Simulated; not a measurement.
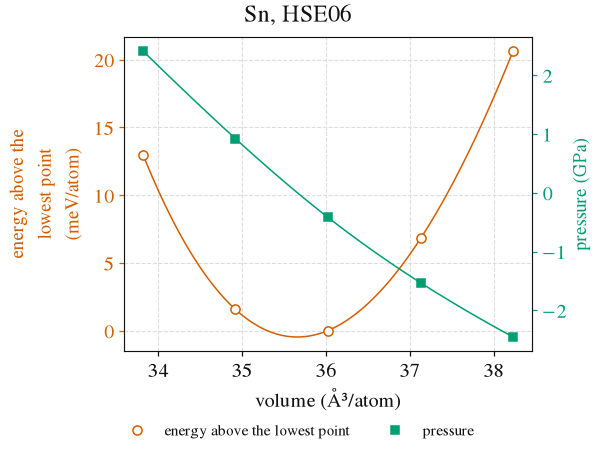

The figure shows the energy above the lowest point and pressure against volume for Sn, space group Fd-3m (No. 227) (one of a set of cubic test structures, which need not be the stable phase).

Method: equation of state of a cubic crystal from periodic Kohn-Sham density functional theory without spin, third-order Birch-Murnaghan fit to the free energies; pressure corrected for the finite basis (development build). Level: HSE06.

- structure type: diamond
- atoms in cell: 2
- space group number: 227
- lattice centring: face-centred primitive
- k mesh: 4×4×4
- occupation method: Fermi–Dirac
- occupation width: 0.1 eV
- wave cutoff: 700 eV
- datasets: hard PAW
- density tolerance: 1e-10 eV
- bands: 27
- density cutoff ratio: 4
- search for lower states: default
- exchange singularity: regularized

Q: Give the fitted equation-of-state parameters.

A: A third-order Birch–Murnaghan fit gives V0 = 35.66 Å³/atom, B0 = 41.3 GPa and B′ = 4.5.

Q: How does the pressure vary with volume?

A: It falls from 2.412 GPa at volume 33.82 Å³/atom to −2.454 GPa at 38.23 Å³/atom, and changes sign near 35.7 Å³/atom.

Caveats: coarse k-mesh, values are not converged in k; pseudopotentials made with PBE, not this functional.
